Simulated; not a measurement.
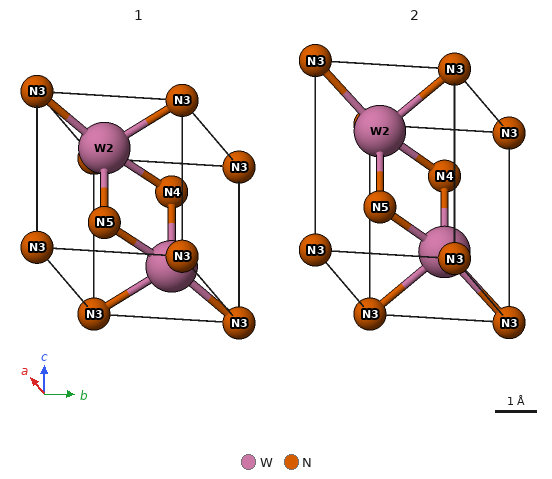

Two geometries of solid W2N3 (built on the A-type sesquioxide_164 type) (coarse preliminary run), drawn at one scale. One is the start of a relaxation, the other its converged end. A ball-and-stick model of the cell of the calculation, seen from a free direction.

Theory: DFT r2SCAN, scalar-relativistic, plane waves, PAW. Set-up: plane-wave cutoff 500 eV; k-point mesh 6 × 6 × 4; occupations gaussian; smearing width 0.1 eV; collinear spin; cell and atoms relaxed; force threshold 0.04 eV/Å; at most 70 steps.

Which geometry has the lower energy?

Structure 1 is the relaxed one. Case: A-type sesquioxide type (P-3m1, No. 164). The largest moves relative to the cell, 0.19 Å, are those of W atoms. Largest moves by element: W 0.19 Å, N 0.15 Å. The volume changes by −10.6 %, with a = b 3.426 → 3.572 Å (+4.3 %), c 5.330 → 4.383 Å (−17.8 %). Among the contacts that change: N–W 3.198 → 2.290 Å, W–W 3.276 → 2.715 Å, N–W 2.370 → 2.243 Å, N–W 2.063 → 2.128 Å. New bonds form: N–W (3.20 → 2.29 Å), W–W (3.28 → 2.72 Å). Among the angles between lasting bonds that change: W–N–W 87.4° → 74.5°, W–N–W 92.6° → 105.5°, W–N–W 106.5° → 104.3°. The space group stays P-3m1 (No. 164). Over 8 accepted moves (9 points after the start) the energy falls by 167 meV per atom. The largest force component goes from 0.47 to 0.0039 eV/Å. The pressure goes from −19.11 to 0.09 GPa. The SCF was repeated once at an unchanged geometry on a basis and grid sized afresh for the cell, which shifted the energy by 0.5 meV per atom at most. The program noted that the starting moments weren't kept.

Timing: the r2SCAN cell relaxation behind this (5 atoms in its input) took 2.8 min of wall time on one thread of Arm Neoverse V2, with a peak memory of 0.49 GiB. Launch command: `dft run input.yaml --threads 1 --pin off --max-ram 3072MiB --backend cpu --events-out ev --progress --plain --runs-dir out`. The host was shared, and the program was a development build.
